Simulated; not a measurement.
# WS: a changed input and its effect

System: WS (Fm-3m, 2 atoms in the cell).
Method of run 1: DFT PBEsol+U, scalar-relativistic, plane waves, PAW, Ueff = 4 eV on W d, spin-polarised.

The structure was built on a prototype by a generator; it need not be a known phase. Text and figures count atoms from 1; the logs count them from 0 in places.

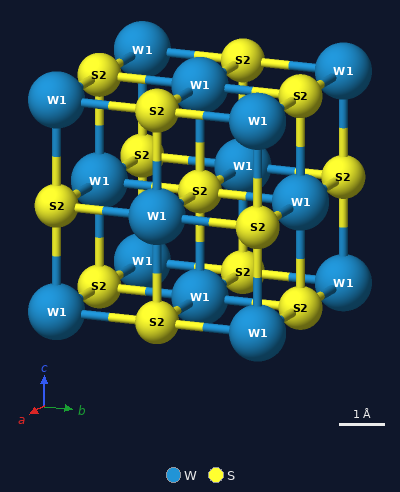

**Figure 1.** The structure (ball-and-stick view of the cell 4 times as large as that of the calculation, set on its symmetry axes, seen slightly off an axis; atoms are numbered from 1 in the order of the input). An atom can appear more than once, as a periodic image. Near neighbours in the periodic cell (some may lie outside the picture): W has 6 S at 2.45 Å; S has 6 W at 2.45 Å.

Input file, run 1:
```yaml
crystal:
  lattice:
    - [0.0, 2.4499136187, 2.4499136187]
    - [2.4499136187, 0.0, 2.4499136187]
    - [2.4499136187, 2.4499136187, 0.0]
  atoms:
    - { symbol: W, position: [0.0, 0.0, 0.0], spin: 2.5 }
    - { symbol: S, position: [0.5, 0.5, 0.5] }
basis:
  ecutwfc: 420
kpoints:
  mp_grid: { grid: [14, 14, 14] }
hamiltonian:
  xc: pbesol
  hubbard: { sites: [{ species: W, l: d, u_eff: 4.0 }] }
scf:
  occupations: { method: gaussian, width: 0.05 }
output:
  forces: true
  stress: true
  eigenvalues: true
  populations: true
magnetization:
  spin_polarized: true
```

Launched with:
```bash
dft run input.yaml --threads 1 --pin off --max-ram 2560MiB --backend cpu --events-out ev --progress --plain --runs-dir out
```

Hardware: 1 thread of Intel Xeon @ 2.50GHz (Skylake/Cascade Lake), 192 GiB of memory available, shared host.

Output, shortened to warnings, some set-up lines, iterations and results (run 1):
```
Basis set: ecut = 420 eV, 561 PW (Γ), exchange–correlation on 48×48×48 points (8 copies of the dense FFT grid, shifted against one another)
Symmetry: 48 space group operations
k-points: 104 of 2744
Initial density: superposition of atomic densities (chi_scale 0.1, normalization cell)
[...]
SCF iter   1: F=—  HF=-11135.038791 eV  |F-HF|=—  |Δ(HF+E_count)|=         —  Δρ=4.95e-2 (↑4.95e-2 ↓4.80e-2)  dr2=1.65e-1  dr2_m=5.86e-1  M=2.474 μB ∫|m|=2.485 μB  β_m=0.30  …
SCF iter   2: F=—  HF=-11135.392194 eV  |F-HF|=—  |Δ(HF+E_count)|=   3.53e-1  Δρ=3.48e-2 (↑3.48e-2 ↓3.46e-2)  dr2=5.65e-2  dr2_m=2.89e-1  M=2.623 μB ∫|m|=2.636 μB  β_m=0.30  …
SCF iter   3: F=—  HF=-11135.648941 eV  |F-HF|=—  |Δ(HF+E_count)|=   2.57e-1  Δρ=2.57e-2 (↑2.57e-2 ↓2.41e-2)  dr2=1.90e-2  dr2_m=1.54e-1  M=2.717 μB ∫|m|=2.727 μB  β_m=1.00  …
SCF iter   4: F=—  HF=-11135.882359 eV  |F-HF|=—  |Δ(HF+E_count)|=   2.33e-1  Δρ=3.57e-3 (↑3.57e-3 ↓3.12e-3)  dr2=1.41e-3  dr2_m=2.75e-3  M=2.803 μB ∫|m|=2.817 μB  β_m=1.00  …
SCF iter   5: F=—  HF=-11135.951567 eV  |F-HF|=—  |Δ(HF+E_count)|=   6.92e-2  Δρ=1.27e-3 (↑1.27e-3 ↓5.65e-4)  dr2=1.76e-4  dr2_m=1.76e-4  M=2.814 μB ∫|m|=2.828 μB  β_m=1.00  …
[... 11 lines ...]
SCF iter   3: F=—  HF=-11136.032593 eV  |F-HF|=—  |Δ(HF+E_count)|=   1.34e-2  Δρ=2.05e-4 (↑1.55e-4 ↓2.05e-4)  dr2=2.19e-5  dr2_m=4.60e-6  M=2.773 μB ∫|m|=2.777 μB  …
SCF iter   4: F=—  HF=-11136.032617 eV  |F-HF|=—  |Δ(HF+E_count)|=   2.44e-5  Δρ=8.16e-6 (↑8.04e-6 ↓8.16e-6)  dr2=7.54e-8  dr2_m=3.07e-9  M=2.767 μB ∫|m|=2.770 μB  …
SCF iter   5: F=-11136.032617 eV  HF=-11136.032617 eV  |F-HF|=1.55e-10  |Δ(HF+E_count)|=   1.92e-8  Δρ=6.40e-7 (↑6.40e-7 ↓5.54e-7)  dr2=2.88e-10  dr2_m=2.78e-11  M=2.767 μB …
SCF iter   6: F=-11136.032617 eV  HF=-11136.032617 eV  |F-HF|=1.66e-10  |Δ(HF+E_count)|=  2.00e-11  Δρ=6.63e-7 (↑6.63e-7 ↓5.59e-7)  dr2=3.01e-10  dr2_m=2.89e-11  M=2.767 μB …
SCF 2 converged in 6 iterations: F = -11136.032617 eV  dr2 = 3.01e-10
an SCF from another whole filling of 1 corrected shell (1 electron), with 36 of the crystal's symmetry operations given up (288 k-points in place of 104), reached no lower state that the run goes on to. This is no proof of a minimum. Whole fillings of corrected shells: 1 of 1 tried, 0 with no close
SCF converged after 13 iterations
Magnetization: 2.7666 μB (11.3833 up, 8.6167 down)
Absolute magnetization: 2.7705 μB (∫|ρ↑−ρ↓|, with the PAW one-centre terms)
Spin contamination: 0.0250 ħ² per cell (⟨S²⟩ above its minimum at these occupations)
Per-site moments (μB) at R_I (Å): [(1.796949523842153, 1.01058936771375), (0.08195016403821966, 1.01058936771375)]
Free energy (F): -11136.032617 eV
Harris-Foulkes:  -11136.032617 eV  (|F-HF|=2.35e-9)
Internal energy: -11136.031519 eV  (E = F + TS)
E sigma→0 (E₀):  -11136.032068 eV
Entropy (-TS):   -0.001098 eV (-0.549 meV/atom)
Fermi energy:    18.481120 eV
--- Per-component energies (eV) ---
  E_band       = -89.209342
  E_kinetic    = 571.352265
  E_local      = -827.699334  (includes V_loc(G=0)·N_el)
  E_nonlocal   = 35.542708
  E_hartree    = 300.625261
  E_xc         = -364.693865
  E_vxc        = -330.555961  (∫ρ·V_xc dr)
  E_hubbard    = 3.106049  (on-site DFT+U / exact-exchange correction)
  E_vhub       = -4.120652  (the Hubbard potential's part of the band-sum identity)
  E_paw        = -9022.550325  (= ΣΔE_a)
  E_vpaw       = -134.979184  (= ΣTr[D̂ρ^β])
  E_aug_tail   = -0.000059  (compensation charges beyond the density's cutoff)
  E_ewald      = -1831.997960
  E_core_change = 0.283741  (= ΣΔE_core)
  E_smearing   = -0.001098  (= −TS)
  E_closure    = 0.000000  (closes the sum)
  Σ components = -11136.032617   (vs F -11136.032617, Δ=0.00e0)
--- Forces (eV/Å), atoms counted from 1 ---
  atom   1  W     -0.00000000     0.00000000     0.00000000
  atom   2  S      0.00000000    -0.00000000    -0.00000000
  max |Σ_I F_I| component: 2.76e-30 eV/Å
--- Stress (GPa, compression-positive) ---
       25.941595       0.000000      -0.000000
       -0.000000      25.941595       0.000000
       -0.000000       0.000000      25.941595
  P = ⅓ Tr σ = 25.9416 GPa (259.416 kbar)
Occupation matrices written to [file]
--- Löwdin populations: 2 sites ---
  site symbol       q [e]    m [muB]
     0      W     13.7330     2.7163
     1      S      6.0892     0.0025
  spilling = 0.008893 (of n_electrons = 20.000000)
```

The input of run 2 differs as follows (lines with − go, lines with + come):
```diff
-    - { symbol: W, position: [0.0, 0.0, 0.0], spin: 2.5 }
+    - { symbol: W, position: [0.0, 0.0, 0.0] }
-  populations: true
-magnetization:
-  spin_polarized: true
```

What does this change do to the results?

With the same functional and potentials, run 2 lies 353.7 meV per atom higher. The pressure goes from 25.94 to 1.00 GPa. On the same kind of shared host run 2 took about 0.069 times as long.

Output, shortened to warnings, some set-up lines, iterations and results (run 2):
```
Basis set: ecut = 420 eV, 561 PW (Γ), exchange–correlation on 48×48×48 points (8 copies of the dense FFT grid, shifted against one another)
Symmetry: 48 space group operations
k-points: 104 of 2744
Initial density: superposition of atomic densities (chi_scale 0.1, normalization cell, long waves kept (reshape's long-wave potential 0.00 eV rms))
[...]
SCF iter   1: F=—  HF=-11134.981345 eV  |F-HF|=—  |Δ(HF+E_count)|=         —  Δρ=2.86e-2  dr2=2.35e-1  ethr=1.17e-3  ⟨swp⟩=1.0  Hψ=10631  notcnv=0
SCF iter   2: F=—  HF=-11135.198793 eV  |F-HF|=—  |Δ(HF+E_count)|=   2.17e-1  Δρ=2.14e-2  dr2=1.61e-1  ethr=1.17e-3  ⟨swp⟩=2.8  Hψ=2723  notcnv=0
SCF iter   3: F=—  HF=-11135.272046 eV  |F-HF|=—  |Δ(HF+E_count)|=   7.33e-2  Δρ=9.21e-3  dr2=2.55e-2  ethr=8.05e-4  ⟨swp⟩=2.5  Hψ=3191  notcnv=0  defer=9
SCF iter   4: F=—  HF=-11135.314119 eV  |F-HF|=—  |Δ(HF+E_count)|=   4.21e-2  Δρ=5.88e-3  dr2=3.32e-3  ethr=1.28e-4  ⟨swp⟩=2.1  Hψ=2176  notcnv=0  defer=9
SCF iter   5: F=—  HF=-11135.325024 eV  |F-HF|=—  |Δ(HF+E_count)|=   1.09e-2  Δρ=2.42e-3  dr2=1.76e-3  ethr=1.66e-5  ⟨swp⟩=2.3  Hψ=2737  notcnv=0  defer=6
SCF iter   6: F=—  HF=-11135.325086 eV  |F-HF|=—  |Δ(HF+E_count)|=   6.27e-5  Δρ=7.07e-4  dr2=8.76e-5  ethr=8.78e-6  ⟨swp⟩=2.1  Hψ=2318  notcnv=0  defer=6
SCF iter   7: F=—  HF=-11135.325161 eV  |F-HF|=—  |Δ(HF+E_count)|=   7.50e-5  Δρ=5.27e-5  dr2=2.19e-7  ethr=4.38e-7  ⟨swp⟩=2.0  Hψ=1992  notcnv=0  defer=6
SCF iter   8: F=-11135.325163 eV  HF=-11135.325163 eV  |F-HF|=7.22e-9  |Δ(HF+E_count)|=   1.58e-6  Δρ=7.27e-6  dr2=4.48e-9  ethr=5.00e-10  ⟨swp⟩=6.4  Hψ=6871  notcnv=0
SCF 1 converged in 8 iterations: F = -11135.325163 eV  dr2 = 4.48e-9
SCF converged after 8 iterations
Free energy (F): -11135.325163 eV
Harris-Foulkes:  -11135.325163 eV  (|F-HF|=7.22e-9)
Internal energy: -11135.322020 eV  (E = F + TS)
E sigma→0 (E₀):  -11135.323592 eV
Entropy (-TS):   -0.003143 eV (-1.571 meV/atom)
Fermi energy:    18.426144 eV
--- Per-component energies (eV) ---
  E_band       = -91.346273
  E_kinetic    = 566.140066
  E_local      = -819.359121  (includes V_loc(G=0)·N_el)
  E_nonlocal   = 33.612354
  E_hartree    = 295.775423
  E_xc         = -363.029210
  E_vxc        = -328.400492  (∫ρ·V_xc dr)
  E_hubbard    = 4.797585  (on-site DFT+U / exact-exchange correction)
  E_vhub       = -0.999886  (the Hubbard potential's part of the band-sum identity)
  E_paw        = -9021.544840  (= ΣΔE_a)
  E_vpaw       = -133.890724  (= ΣTr[D̂ρ^β])
  E_aug_tail   = -0.000059  (compensation charges beyond the density's cutoff)
  E_ewald      = -1831.997960
  E_core_change = 0.283741  (= ΣΔE_core)
  E_smearing   = -0.003143  (= −TS)
  E_closure    = 0.000000  (closes the sum)
  Σ components = -11135.325163   (vs F -11135.325163, Δ=0.00e0)
--- Forces (eV/Å), atoms counted from 1 ---
  atom   1  W     -0.00000000    -0.00000000    -0.00000000
  atom   2  S      0.00000000    -0.00000000     0.00000000
  max |Σ_I F_I| component: 1.58e-30 eV/Å
--- Stress (GPa, compression-positive) ---
        1.004746       0.000000       0.000000
        0.000000       1.004746       0.000000
        0.000000       0.000000       1.004746
  P = ⅓ Tr σ = 1.0047 GPa (10.047 kbar)
Occupation matrices written to [file]
```

The two runs side by side:

| quantity | run 1 | run 2 |
| --- | --- | --- |
| outcome | converged | converged |
| free energy per atom (eV) | −5568.0163 | −5567.6626 |
| energy per atom, smearing taken to zero (eV) | −5568.0160 | −5567.6618 |
| gap on the mesh (eV) | 0.00 | 0.00 |
| net moment of the cell (μB) | 2.77 | – |
| absolute moment of the cell (μB) | 2.77 | – |
| pressure (GPa) | 25.94 | 1.00 |
| largest force (eV/Å) | 0.000 | 0.000 |
| irreducible k-points | 104 | 104 |
| plane waves at Γ | 561 | 561 |
| SCF iterations | – | 8 |
| wall time (shared host) | 1.7 min | 7 s |

For both runs: Spin–orbit coupling is left out, which matters for W. For run 1: The electronic state found may not be the lowest one. The cell is under a pressure of 26 GPa at this level, so it is not at its volume of zero pressure.
